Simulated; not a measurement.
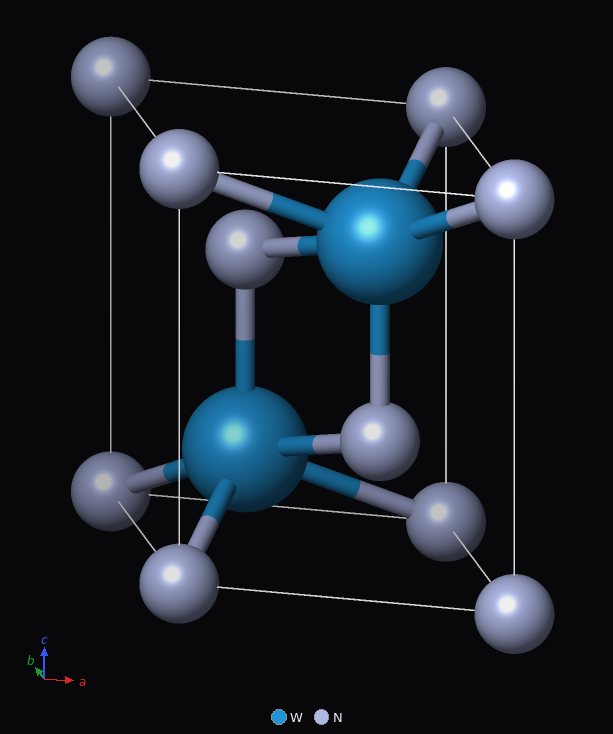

An orthographic ball-and-stick view of the structure, slightly off an axis. The conventional unit cell is drawn as a box.

Size of the cell: a = 3.58 Å, b = 3.58 Å, c = 4.35 Å, α = 90.00°, β = 90.00°, γ = 120.00°.

Q: Formula?

A: W2N3. The cell holds 2 W, 3 N, counting shared atoms by their share.

Q: Which space group does it belong to?

A: P-3m1 (No. 164), with W on 2d, N on 1a and N on 2d.

Q: What extended units do the bonds make?

A: The bonds build a three-dimensional framework.

The structure comes from a textbook structure type filled with these elements (whether it is the usual form wasn't checked). The final geometry of a relaxation with DFT r2SCAN, scalar-relativistic, plane waves, PAW is shown.

Timing: the r2SCAN cell relaxation behind this (5 atoms in its input) took 66 s (wall time) on one thread of Arm Neoverse V2, with a peak memory of 0.58 GiB. The host was shared with other jobs. The program was a development build.
